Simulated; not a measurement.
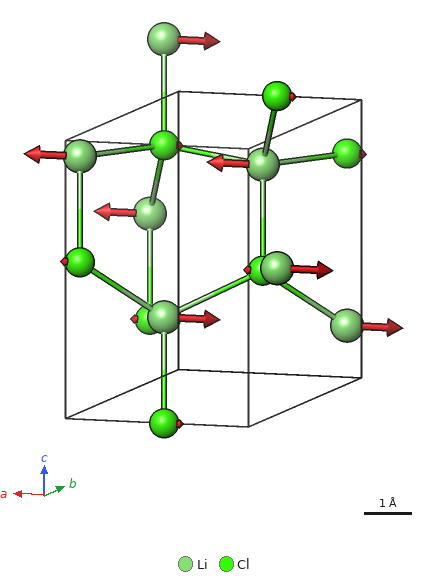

One vibrational mode of solid LiCl (a generated structure) at the zone centre. The red arrows are the displacements of the atoms (eigenvector over the root of the mass), of arbitrary overall length and sign. A ball-and-stick model of the cell of the calculation, seen from a free direction.

Level of theory: DFT PBE, scalar-relativistic, plane waves, PAW.

Input file:
```yaml
crystal:
  lattice:
    - [3.9284142528, 0.0, 0.0]
    - [-1.9642071264, 3.4021065395, 0.0]
    - [0.0, 0.0, 6.283890509]
  atoms:
    - { symbol: Li, position: [0.3333333333, 0.6666666667, 0.815549585] }
    - { symbol: Li, position: [0.6666666667, 0.3333333333, 0.315549585] }
    - { symbol: Cl, position: [0.6666666667, 0.3333333333, 0.9344972838] }
    - { symbol: Cl, position: [0.3333333333, 0.6666666667, 0.4344972838] }
basis:
  ecutwfc: 420
kpoints:
  mp_grid: { grid: [6, 6, 4] }
hamiltonian:
  xc: pbe
scf:
  occupations: { method: fixed }
output:
  eigenvalues: true
phonons:
  method: dfpt
  dielectric: true
  rigid_motions: translations
  eigenvectors: true
  qmesh: [2, 2, 1]
  temperatures: { t_max: 1000, t_step: 100 }
  qpath:
    path:
      - [[0.0, 0.0, 0.0], [0.5, 0.0, 0.0], [0.33333333, 0.33333333, 0.0], [0.0, 0.0, 0.0], [0.0, 0.0, 0.5], [0.5, 0.0, 0.5], [0.33333333, 0.33333333, 0.5], [0.0, 0.0, 0.5]]
      - [[0.5, 0.0, 0.5], [0.5, 0.0, 0.0]]
      - [[0.33333333, 0.33333333, 0.5], [0.33333333, 0.33333333, 0.0]]
    npoints: 8
```

Command:
```bash
dft run input.yaml --threads 1 --pin off --max-ram 2560MiB --backend cpu --events-out ev --progress --plain --runs-dir out
```

Frequencies are those without the non-analytic (LO–TO) term.

**What mode is this, and where does it lie in the spectrum?**

This is the E₂ mode (doubly degenerate; one member of the set is drawn) at 302 cm⁻¹, optical level 4 of 6, counted from below, Raman-active by symmetry. All motion is along a; atoms of one kind move against one another, with no net shift of any sublattice; it stretches short Cl–Li bonds (2.39 Å); the kinetic energy is shared as Li 85 %, Cl 15 %.

Run time: the PBE phonon run behind this needed 67 s (wall time) on one thread of Arm Neoverse V2, with a peak memory of 0.52 GiB. The host was shared with other jobs. The program was a development build.
